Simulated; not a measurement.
# Calculations on Ba$_{8}$Zr$_{8}$O$_{23}$

Part 1: Relaxation

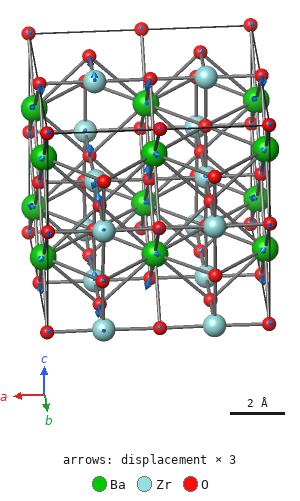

A relaxation of a defect cell of composition Ba₈Zr₈O₂₃ (cell charge +2). The starting structure is drawn; blue arrows show the displacements, 3 times their true length.

Style: ball-and-stick. Shown: the cell of the calculation (origin shifted), from a free direction.

Level of theory: DFT, PBEsol, PAW, plane waves. Set-up: plane-wave cutoff 420 eV; k-point mesh 1 × 1 × 1; mesh shifted by (0.25, 0.25, 0.25); collinear spin; atoms relaxed in a fixed cell; force threshold 0.03 eV/Å; at most 80 steps.

Atoms of which element are displaced furthest, and by how much?

Answer. Oxygen: up to 0.22 Å, against 0.14 Å for barium.

What happened in the run?

Answer. The energy falls by 2.002 eV per cell of the calculation in 5 geometry steps. Largest force component: 4.3 eV/Å at the start, 0.021 eV/Å at the end. An O atom moves most: 0.22 Å roughly along [1 0 3]. By element the largest moves are O 0.22 Å, Ba 0.14 Å, Zr 0.14 Å. The cell stays as it was. Among the contacts that change: Ba–O 2.921 → 3.147 Å, Ba–O 2.936 → 3.158 Å, Ba–O 2.946 → 3.142 Å, Ba–O 2.970 → 3.162 Å. Bond angles that change, for instance: O–Zr–O 179.4° → 162.7°, O–Zr–O 177.6° → 162.6°, Zr–O–Zr 178.6° → 166.8°. The program noted that the starting moments weren't kept.

Limits of the set-up: the periodic images lie only 8.4 Å apart, so the values are limited by the cell's size; the cell is charged, on a uniform background, and energies carry no finite-size correction.

Part 2: Relaxation

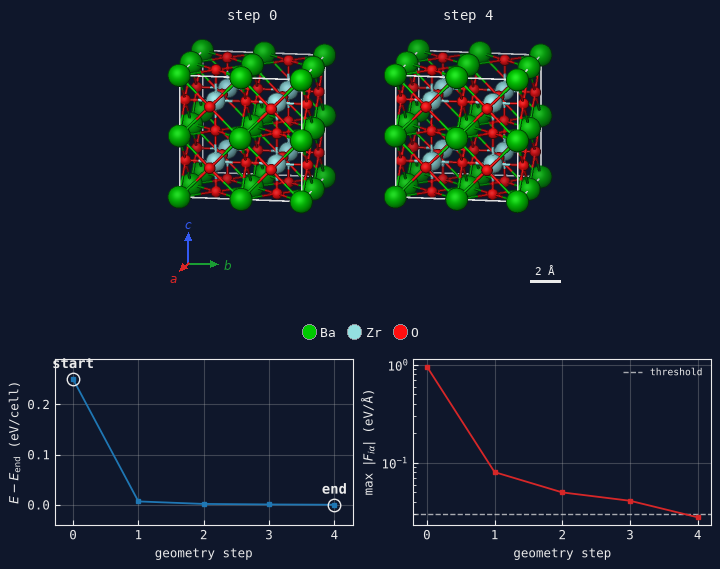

First and last geometry of a relaxation of a defect cell of composition Ba$_{8}$Zr$_{8}$O$_{23}$, with the history of the run. A ball-and-stick model of the cell of the calculation, seen slightly off an axis.

Level of theory: DFT, PBEsol, PAW, plane waves. Set-up: plane-wave cutoff 420 eV; k-point mesh 1 × 1 × 1; mesh shifted by (0.25, 0.25, 0.25); collinear spin; atoms relaxed in a fixed cell; force threshold 0.03 eV/Å; at most 80 steps.

> What do the curves and the structures tell?

It converged. After 4 geometry steps the energy has fallen by 0.250 eV per cell of the calculation. Largest force component: 0.96 eV/Å at the start, 0.028 eV/Å at the end. An O atom moves most: 0.065 Å along [−1 1 3]. Largest moves by element: O 0.065 Å, Ba 0.043 Å, Zr 0.039 Å. The cell stays as it was. Some distances before and after: Ba–O 2.926 → 3.005 Å, Ba–O 2.990 → 2.919 Å, O–Zr 2.151 → 2.086 Å, Ba–O 2.913 → 2.971 Å. Bond angles that change, for instance: O–Zr–O 91.9° → 89.3°, O–Zr–O 92.4° → 90.1°, Ba–O–Zr 88.5° → 90.8°. The program noted that the starting moments weren't kept.

| step | E − E(0), meV/atom | largest force component, eV/Å |
| --- | --- | --- |
| 0 | 0.00 | 0.9617 |
| 1 | -6.25 | 0.0804 |
| 2 | -6.37 | 0.0499 |
| 3 | -6.40 | 0.0410 |
| 4 | -6.42 | 0.0278 |

Limits of the set-up: the periodic images lie only 8.4 Å apart, so the values are limited by the cell's size.

Part 3: Defect

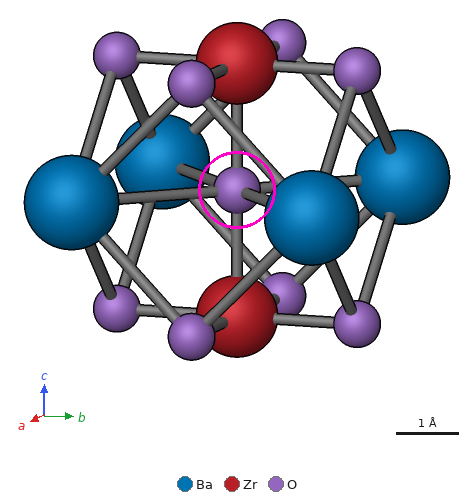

Perfect BaZrO3. The picture is a ball-and-stick view of the atoms within 3.3 Å of one point, seen slightly off an axis.

The calculation used DFT, PBEsol, PAW, plane waves. Settings: plane-wave cutoff 420 eV; k-point mesh 1 × 1 × 1; mesh shifted by (0.25, 0.25, 0.25); collinear spin. Fermi-Dirac smearing of 0.01 eV. The axes drawn are those of the host's conventional cell.

An oxygen atom is taken out (a vacancy) at the ringed place, in charge state 0. The supercell has 40 sites, and the atoms are relaxed at the host's cell.

How do the neighbours respond?

Answer. Around the empty O site the host had 2 Zr at 2.09 Å; after relaxation the nearest atoms are 2 Zr at 2.09 to 2.10 Å. Of the host's atoms, an oxygen atom moves furthest from its site, by 0.05 Å. The cell ends without a net magnetic moment.

The relaxed defect, seen from the same direction:

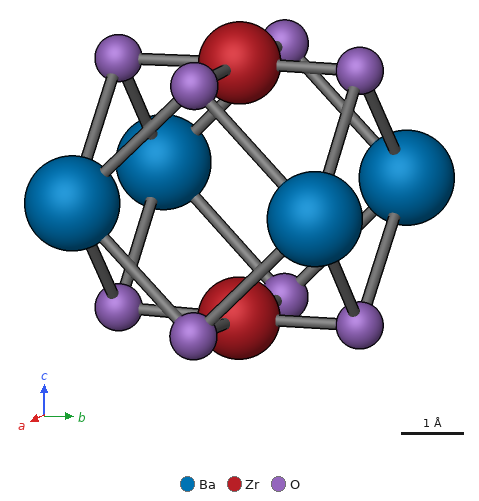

Limits of the set-up: the periodic images lie only 8.4 Å apart, so the values are limited by the cell's size.

Of two timed runs behind this (inputs of 39 atoms), the shorter needed 6.9 s of wall time and the longer 8.2 s, on one NVIDIA GB300 GPU, with 8 threads of Arm Neoverse V2. Of these: PBEsol relaxation, 8.2 s. Launch command: `dft run in.yaml --threads 8 --pin off --max-ram 118750MiB --runs-dir r --events-out ev --progress --plain --backend cuda --devices 0,`. The machines were shared with other jobs. The program was a development build.
